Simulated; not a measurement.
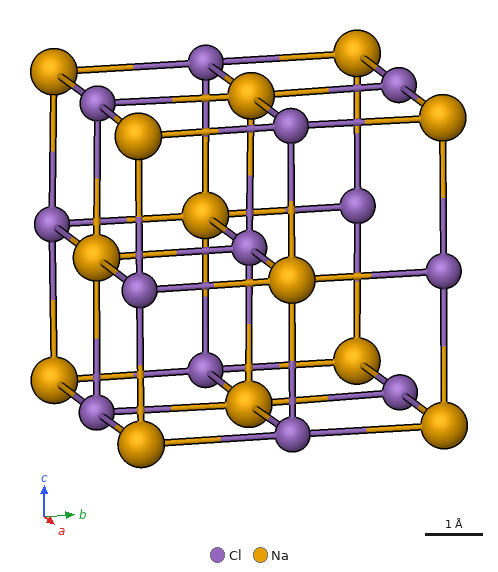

This is the input geometry for a relaxation of a defect cell of composition Cl32Na31. The picture is a ball-and-stick view of the atoms within 5.0 Å of the atom that moves most (axes of the cell of the calculation), seen slightly off an axis.

These are results of DFT, PBEsol, PAW, plane waves, not measurements.

Set-up: plane-wave cutoff 420 eV; k-point mesh 1 × 1 × 1; mesh shifted by (0.25, 0.25, 0.25); collinear spin; atoms relaxed in a fixed cell; force threshold 0.03 eV/Å; at most 80 steps.

```
CELL_PARAMETERS angstrom
11.20000 0.00000 0.00000
0.00000 11.20000 0.00000
0.00000 0.00000 11.20000
ATOMIC_POSITIONS crystal
Cl 0.24893 0.00144 0.99964
Cl 0.24808 0.99743 0.50097
Cl 0.25202 0.49912 0.00368
Cl 0.24940 0.50052 0.50112
Cl 0.75128 0.00258 0.99899
Cl 0.75205 0.00045 0.50002
Cl 0.74876 0.50250 0.00204
Cl 0.75164 0.50141 0.50127
Cl 0.00346 0.25013 0.99918
Cl 0.99908 0.25285 0.50023
Cl 0.99973 0.74719 0.00102
Cl 0.00299 0.75026 0.50078
Cl 0.49865 0.25109 0.00321
Cl 0.50076 0.25148 0.50098
Cl 0.49786 0.74837 0.99991
Cl 0.50097 0.75142 0.49949
Cl 0.00261 0.00110 0.25027
Cl 0.99991 0.00323 0.74992
Cl 0.99958 0.49830 0.24624
Cl 0.99984 0.49868 0.74737
Cl 0.50369 0.99937 0.24908
Cl 0.50008 0.00194 0.75001
Cl 0.49768 0.50054 0.25090
Cl 0.50023 0.49801 0.75055
Cl 0.24871 0.25018 0.24924
Cl 0.25102 0.24993 0.74897
Cl 0.24904 0.75262 0.24767
Cl 0.25026 0.74839 0.75035
Cl 0.74971 0.25312 0.25045
Cl 0.75081 0.24987 0.75197
Cl 0.74729 0.74848 0.25115
Cl 0.75070 0.74871 0.74938
Na 0.00386 0.99966 0.00245
Na 0.99665 0.99811 0.49965
Na 0.99627 0.49927 0.99865
Na 0.00023 0.49929 0.49716
Na 0.49874 0.99959 0.99944
Na 0.49954 0.00028 0.49943
Na 0.50024 0.50034 0.00207
Na 0.24592 0.24989 0.99922
Na 0.24952 0.24967 0.50068
Na 0.25059 0.74815 0.00151
Na 0.25016 0.75039 0.50408
Na 0.75075 0.25145 0.99795
Na 0.74869 0.25222 0.50101
Na 0.75182 0.75255 0.99878
Na 0.75116 0.74798 0.50075
Na 0.25029 0.00066 0.24778
Na 0.24907 0.00027 0.74856
Na 0.25139 0.49862 0.24984
Na 0.24977 0.49954 0.74900
Na 0.75203 0.00303 0.24976
Na 0.75056 0.99887 0.74983
Na 0.75347 0.50170 0.25101
Na 0.74969 0.50030 0.75004
Na 0.99756 0.25237 0.25032
Na 0.00075 0.25159 0.74875
Na 0.00037 0.74898 0.25002
Na 0.00205 0.75140 0.75156
Na 0.50446 0.24959 0.24794
Na 0.50220 0.25410 0.74798
Na 0.50062 0.75003 0.24870
Na 0.50025 0.74786 0.75101
```

**What does the optimiser find from here?**

Over 2 geometry steps the energy falls by 0.153 eV per cell of the calculation. Largest force component: 0.19 eV/Å at the start, 0.0054 eV/Å at the end. The atom that moves furthest is Cl14 (0.10 Å roughly along −b). By element the largest moves are Cl 0.10 Å, Na 0.09 Å. The lattice vectors keep their values. Some distances before and after: Cl14–Na38 2.814 → 2.711 Å, Cl23–Na54 2.865 → 2.765 Å, Cl14–Na60 2.834 → 2.765 Å, Cl25–Na60 2.864 → 2.806 Å. Bond angles that change, for instance: Na41–Cl14–Na45 179.8° → 174.6°, Na60–Cl14–Na61 178.8° → 174.7°, Na38–Cl14–Na41 89.3° → 92.7°.

After the run, drawn alike:

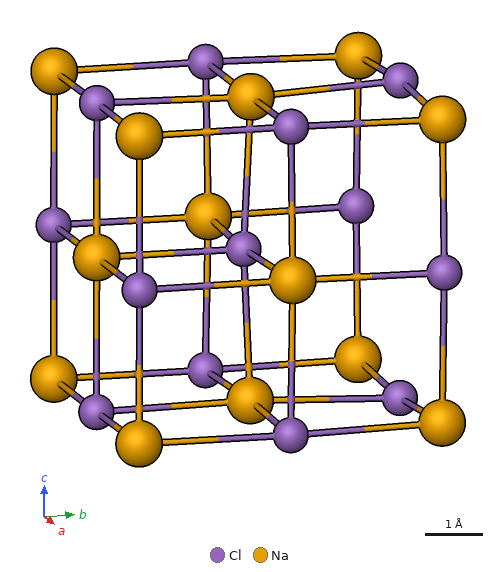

Time and hardware: the PBEsol relaxation behind this (63 atoms in its input) took 3.9 s of wall time on one NVIDIA GB200 GPU, with 8 threads of Arm Neoverse V2. Command: `dft run in.yaml --threads 8 --pin off --max-ram 118750MiB --runs-dir r --events-out ev --progress --plain --backend cuda --devices 0, --max-vram 170GiB`. The host was shared, and the program was a development build.
